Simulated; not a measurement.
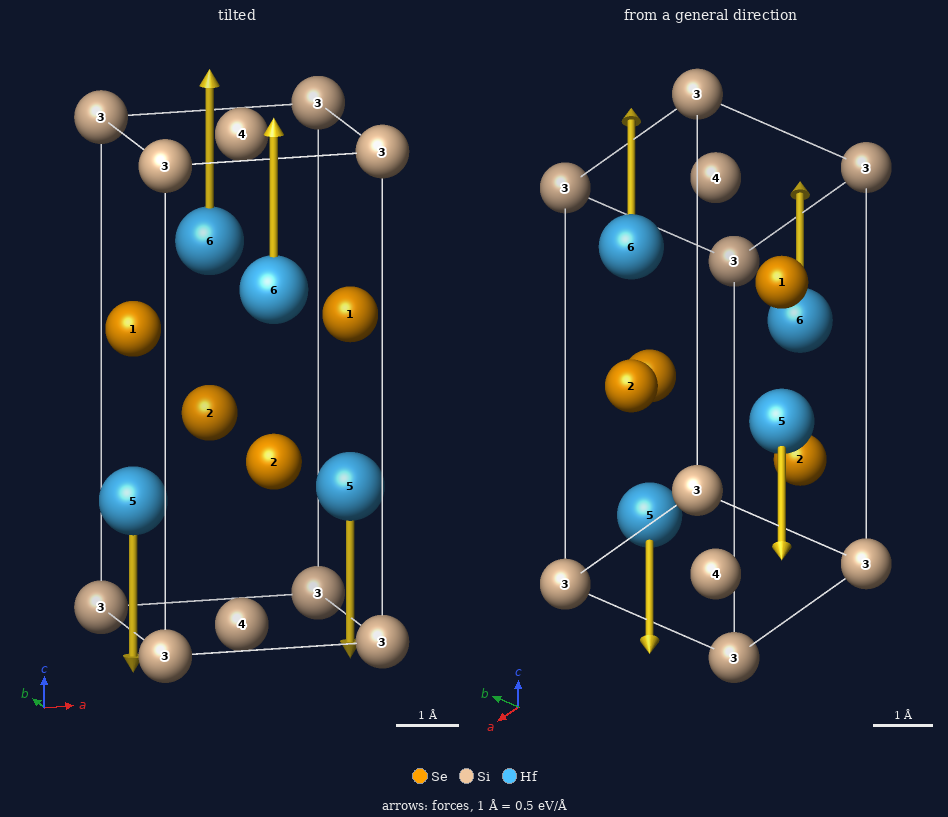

Spheres-only representation of a periodic structure, projected slightly off an axis and from a general direction. Thin lines show the simulation cell, with boundary atoms drawn in all their periodic places. The arrows are the computed forces on the atoms.

System: HfSiSe. The numbers come from an electronic-structure code, DFT, PAW plane waves, PBE, using E_cut = 420 eV, k-point mesh 9×9×4, Fermi-Dirac smearing of 0.1 eV, no spin polarisation.

Question: Is this an equilibrium geometry?

Answer: No. The atoms still feel forces of up to about 1.2 eV/Å, far above a usual threshold of 0.01 to 0.03 eV/Å.

Question: Which atom is pushed hardest?

Answer: Hf5 and Hf6, about 1.2 eV/Å.

Provenance: a generated cell, made by putting these elements into a known structure type (the compound may or may not exist in this form); not relaxed. It went into a calculation with the program.

The run behind this (6 atoms in its input) took 44 s (wall time) on one thread (processor not recorded). The program was a development build.
